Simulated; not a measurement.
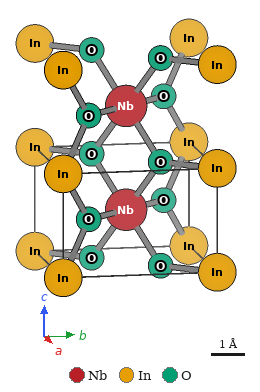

Starting structure of solid NbInO4 (built on the AlSbO4-65 type type). A ball-and-stick model of the cell of the calculation, repeated 1 × 1 × 2 with one cell outlined, seen slightly off an axis.

Theory: DFT, PBEsol, plane waves, PAW.

Input file:
```yaml
crystal:
  lattice:
    - [3.34767673, -3.42955071, 0.0]
    - [3.34767673, 3.42955071, 0.0]
    - [0.0, 0.0, 3.21085022]
  atoms:
    - { symbol: Nb, position: [0.5, 0.5, 0.5] }
    - { symbol: In, position: [0.0, 0.0, 0.0] }
    - { symbol: O, position: [0.68922426, 0.68922426, 0.0] }
    - { symbol: O, position: [0.79804821, 0.20195179, 0.5] }
    - { symbol: O, position: [0.20195179, 0.79804821, 0.5] }
    - { symbol: O, position: [0.31077574, 0.31077574, 0.0] }
kpoints:
  mp_grid: { grid: [4, 4, 6] }
hamiltonian:
  xc: pbesol
scf:
  occupations: { method: fermi_dirac, width: 0.03 }
relax:
  f_tol: 0.01
  cell: {}
  max_steps: 120
```

Launched with:
```bash
dft run input.yaml --threads 2 --pin off --max-ram 2211MiB --backend cpu --events-out ev --progress --plain --runs-dir out
```

**Where does the relaxation end?**

The energy falls by 0.411 eV per cell of the calculation in 7 accepted moves (9 points after the start). The largest force component goes from 2.2 to 0.00026 eV/Å. Pressure: −4.19 GPa at the start and 0.01 GPa at the end. At 2 points the geometry stayed and the basis and grid were re-selected for the new cell (energy shift of 6.8 meV per cell of the calculation at most each time). The largest moves relative to the cell, 0.060 Å, are those of O4 and O5. O4 goes along [−1 1 0]. In and Nb stay in place. The drawn cell changes as follows: a = b 4.793 → 4.858 Å (+1.4 %), c 3.211 → 3.135 Å (−2.4 %), γ 91.4° → 88.2°; the volume changes by +0.3 %. Among the contacts that change: In2–O3 2.081 → 2.225 Å, Nb1–O4 2.044 → 1.954 Å, Nb1–Nb1 3.211 → 3.135 Å, Nb1–O3 2.045 → 2.014 Å. Among the angles between lasting bonds that change: O4–In2–O4 98.4° → 95.4°, In2–O4–In2 98.4° → 95.4°, O4–In2–O5 81.6° → 84.6°. The space group stays Cmmm (No. 65). The run took 38 s on 2 threads of AMD EPYC (Zen 3), on a shared host, peak memory 0.43 GiB.

The structure at the end:

```
Nb In O
1.0
     3.49010   -3.37932    0.00000
     3.49010    3.37932    0.00000
     0.00000    0.00000    3.13453
Nb In O
1 1 4
Cartesian
  3.4901 0.0000 1.5673
  6.9802 0.0000 0.0000
  4.7552 0.0000 0.0000
  3.4901 -1.9541 1.5673
  3.4901 1.9541 1.5673
  2.2250 0.0000 0.0000
```

The end point in the same view:

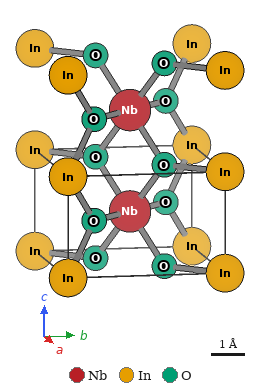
